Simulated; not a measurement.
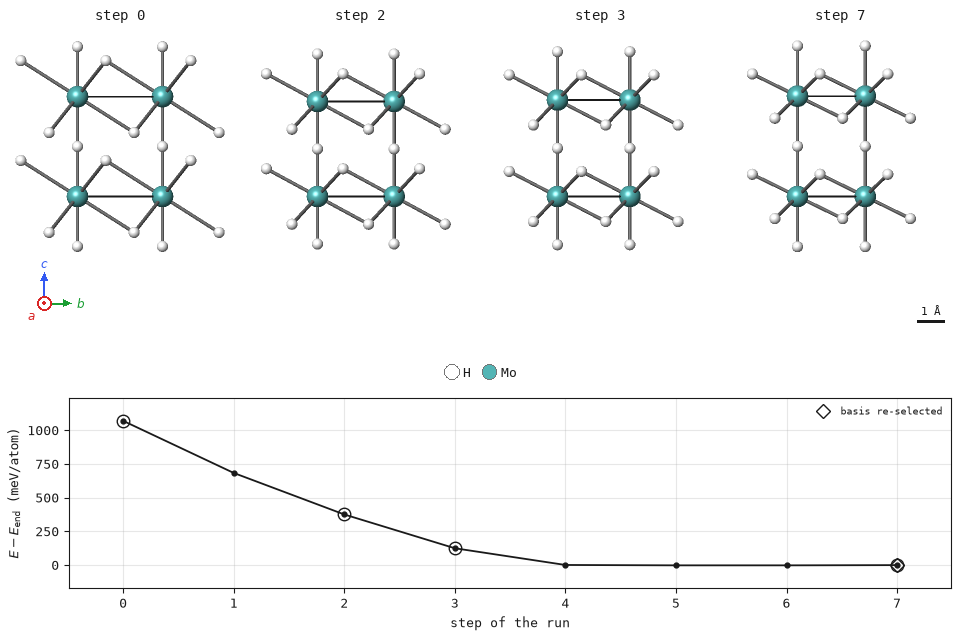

Frames of a relaxation of solid MoH$_{3}$ (a generated structure, set up in P-3m1) (coarse preliminary run), marked on the history of the run. Style: ball-and-stick. Shown: the cell of the calculation, along the a axis.

Level of theory: DFT PBE, scalar-relativistic, plane waves, PAW. (plane-wave cutoff 420 eV; k-point mesh 6 × 6 × 4; occupations gaussian; smearing width 0.1 eV; no spin polarisation; cell and atoms relaxed; force threshold 0.04 eV/Å; at most 70 steps)

Q: What happens along the run?

A: The energy falls by 1071 meV per atom in 6 accepted moves (7 points after the start). Largest force component: 1.8 eV/Å at the start, 0.0031 eV/Å at the end. Pressure: −28.51 GPa at the start and 0.00 GPa at the end. The SCF was repeated once at an unchanged geometry on a basis and grid sized afresh for the cell, which shifted the energy by 1.7 meV per atom at most. The largest moves relative to the cell, 0.53 Å, are those of H atoms. Mo stays in place. The volume changes by −36.1 %, with a = b 3.689 → 2.941 Å (−20.3 %), c 3.754 → 3.772 Å (+0.5 %). Some distances before and after: Mo–Mo 3.689 → 2.941 Å, H–Mo 2.523 → 1.891 Å, H–Mo 1.877 → 1.886 Å. The space group stays P-3m1 (No. 164). Energy changes below include the shifts from bases selected anew. From step 0 to 2: H atoms move most (0.24 Å), volume −22.7 %, energy −695 meV per atom. From step 2 to 3: H atoms move most (0.12 Å), volume −9.3 %, energy −251 meV per atom. From step 3 to 7: H atoms move most (0.15 Å), volume −8.9 %, energy −125 meV per atom.

| step | E − E(0), meV/atom | largest force component, eV/Å | pressure, GPa | volume, Å³/atom | note |
| --- | --- | --- | --- | --- | --- |
| 0 | 0.00 | 1.8004 | -28.51 | 11.059 |  |
| 1 | -386.63 | 1.7665 | -27.81 | 9.645 |  |
| 2 | -694.71 | 1.5370 | -24.17 | 8.549 |  |
| 3 | -945.47 | 1.0339 | -17.32 | 7.751 |  |
| 4 | -1069.49 | 0.1946 | -1.69 | 7.060 |  |
| 5 | -1072.26 | 0.0130 | 0.47 | 7.040 |  |
| 6 | -1072.30 | 0.0045 | 0.11 | 7.064 |  |
| 7 | -1070.56 | 0.0031 | 0.00 | 7.064 | same geometry, new basis |

Limits of the set-up: the k-point mesh may be coarse for a cell with partly filled bands.

The PBE cell relaxation behind this (4 atoms in its input) took 4.6 s of wall time on one thread of AMD EPYC 9R14 (Zen 4), with a peak memory of 0.36 GiB. The command was `dft run input.yaml --threads 1 --pin off --max-ram 2560MiB --backend cpu --events-out ev --progress --plain --runs-dir out`. The host was shared, so the time is rough. The program was a development build.
